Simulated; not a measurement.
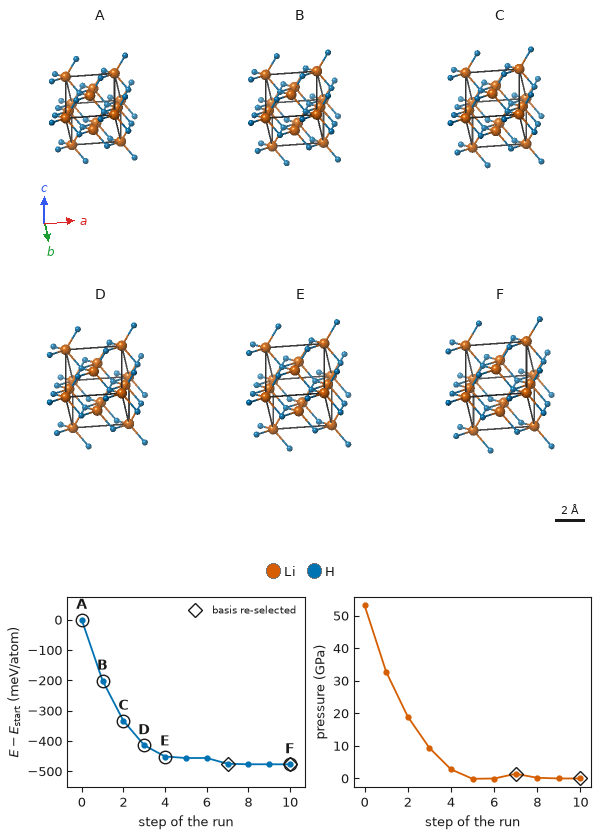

Frames of a relaxation of crystalline LiH (built on the zincblende type), marked on the history of the run. A ball-and-stick model of the conventional cell (4 times the calculation's cell), seen from a free direction. Lengths and directions refer to the drawn axes.

Computed with an electronic-structure code, DFT, PBEsol, plane waves, PAW.

The input:
```yaml
crystal:
  lattice:
    - [0.0, 1.7091877369, 1.7091877369]
    - [1.7091877369, 0.0, 1.7091877369]
    - [1.7091877369, 1.7091877369, 0.0]
  atoms:
    - { symbol: Li, position: [0.0, 0.0, 0.0] }
    - { symbol: H, position: [0.25, 0.25, 0.25] }
kpoints:
  mp_grid: { grid: [10, 10, 10] }
hamiltonian:
  xc: pbesol
scf:
  occupations: { method: fermi_dirac, width: 0.03 }
relax:
  f_tol: 0.01
  cell: {}
  max_steps: 120
```

Command:
```bash
dft run input.yaml --threads 2 --pin off --max-ram 2211MiB --backend cpu --events-out ev --progress --plain --runs-dir out
```

Q: What happens along the run?

A: No atom moves by more than 0.005 Å relative to the cell. Cell: a = b = c 3.418 → 4.257 Å (+24.5 %). Volume +93.2 %. Among the contacts that change: Li1–Li1 2.417 → 3.010 Å, Li1–H2 1.480 → 1.843 Å. The space group stays F-43m (No. 216). Over 8 accepted moves (10 points after the start) the energy falls by 477 meV per atom. All forces vanish by symmetry, so only the cell relaxes. Pressure: 53.18 GPa at the start and 0.00 GPa at the end. At 2 points the geometry stayed and the basis and grid were re-selected for the new cell (energy shift of 19.0 meV per atom at most each time). Cost: 4.2 s on 2 threads of Arm Neoverse V1, on a shared host, peak memory 0.26 GiB. Energy changes below include the shifts from bases selected anew. From step 0 to 1: volume +15.3 %, energy −201 meV per atom. From step 1 to 2: volume +14.6 %, energy −132 meV per atom. From step 2 to 3: volume +14.3 %, energy −80.8 meV per atom. From step 3 to 4: volume +13.6 %, energy −37.1 meV per atom. From step 4 to 10: volume +12.5 %, energy −25.8 meV per atom.
